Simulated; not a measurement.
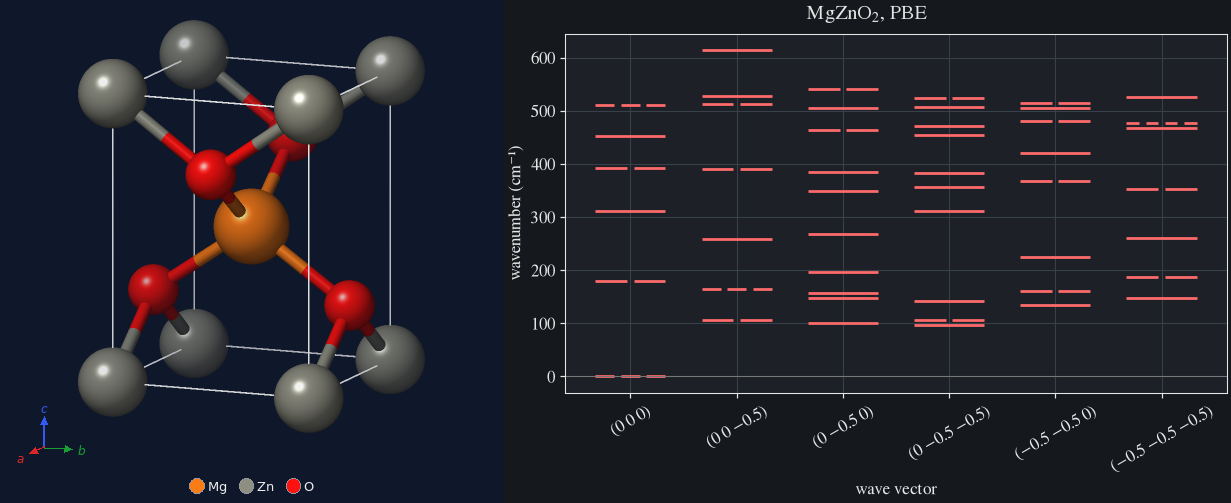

The plot gives the computed phonon frequencies at several wave vectors (in fractions of the reciprocal vectors of the given cell) for MgZnO₂, space group P-4m2 (No. 115) (cell built by us, not taken from a database). Imaginary frequencies are drawn as negative. The cell is drawn beside the plot.

Structure:
```
CELL_PARAMETERS angstrom
3.28175 0.00000 0.00000
0.00000 3.28175 0.00000
0.00000 0.00000 4.54861
ATOMIC_POSITIONS crystal
Mg 0.50000 0.50000 0.50000
Zn 0.00000 0.00000 0.00000
O 0.50000 0.00000 0.25401
O 0.00000 0.50000 0.74599
```

How it was computed, with an electronic-structure code: harmonic phonon frequencies at the irreducible points of a q mesh with atoms at rest in the given cell, q in fractions of the reciprocal cell vectors, no long-range term at q = 0, imaginary frequencies are negative, the first points where there are many; plane waves with PAW datasets. Level: PBE, no spin polarisation.

- wave cutoff: 420 eV
- k mesh: 8×8×6
- occupations: fixed
- pressure: 0 GPa
- phonon method: linear response
- q mesh: 2×2×2

### Is the structure dynamically stable by these modes?

No frequency is imaginary, so the structure is stable to these displacements at the wave vectors computed.

### Where does the highest mode lie?

The highest mode among the wave vectors computed lies at 614.5 cm⁻¹, at (0 0 −0.5) (at the zone centre itself the field of polar modes is left out).

Note: response not fully shown to be converged on the k mesh.

Timing: the PBE phonon run behind this took 10 min of wall time on one thread of Intel Xeon at 2.7 GHz, with a peak memory of 1.1 GiB. Launch command: `dft run input.yaml --threads 1 --pin off --max-ram 2560MiB --backend cpu --events-out ev --progress --plain --runs-dir out`. The host was shared, so the time is rough. The program was a development build.
